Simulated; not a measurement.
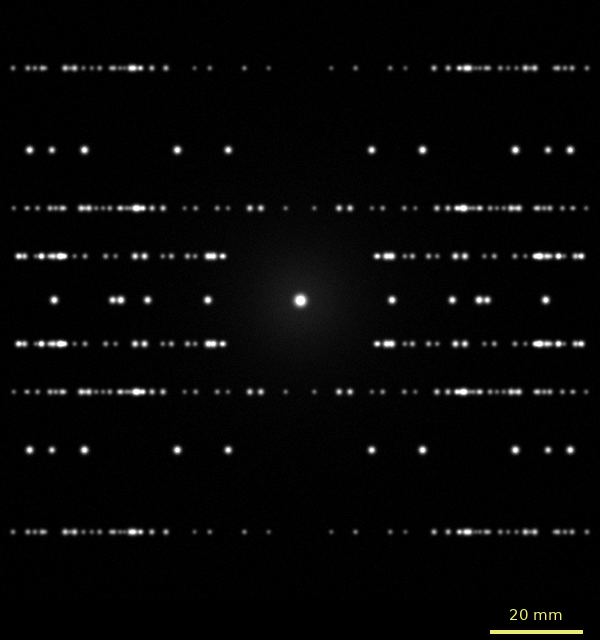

Simulated X-ray rotation photograph: Cu Kα radiation (λ = 1.5418 Å), cylindrical film of radius 57.3 mm unrolled, rotation axis vertical and normal to the beam, kinematic intensities without Lorentz or polarisation factors, the film spanning ±63° about the beam; spots down to d = 1.34 Å.

Question: What lattice repeat along the rotation axis do the layer lines give?

Answer: The first layer line lies 9.7 mm from the equator, so tan ν = 0.168, sin ν = 0.166 and the period is λ/sin ν = 9.28 Å. Further lines follow at 20.2, 32.9, 50.9 mm.

The crystal is Cs, space group R-3m (No. 166), a = 5.360 Å, c = 39.516 Å (hexagonal axes). Structure: the geometry relaxed with the program, DFT PBEsol, scalar-relativistic, plane waves, PAW; the starting structure was generated, so it need not be a known form of this composition.

Question: About which axis was it rotated?

Answer: About [210] (or an equivalent direction), whose length in the conventional cell is 9.283 Å.

Cost: the PBEsol cell relaxation behind this (3 atoms in its input) needed 1.7 min on one thread (processor not recorded). The program was a development build.
